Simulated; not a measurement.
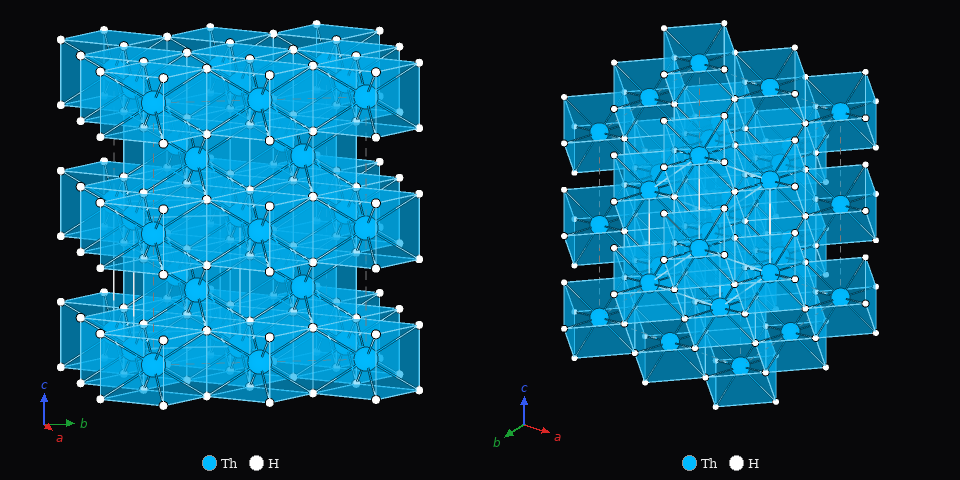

Polyhedra are drawn about Th (bonds: H–Th below 2.8 Å); other atoms are plain spheres. Two views of the same piece.

ThH₂ (space group I4/mmm, No. 139). Coordinates: the input geometry of an electronic-structure calculation (not necessarily at equilibrium).

Sharing among the drawn polyhedra:

| site | polyhedron | corner-sharing neighbours | edge-sharing | face-sharing | bond (Å) |
| --- | --- | --- | --- | --- | --- |
| Th | ThH8 cube | 0 | 12 | 0 | 2.48 |

They form a three-dimensional framework of edge-sharing cubes.

A run of the PBEsol single point behind this (3 atoms in its input) took 0.6 s of wall time on 4 threads of Intel Xeon Platinum 8375C (Ice Lake). The host was shared with other jobs. The program was a development build.
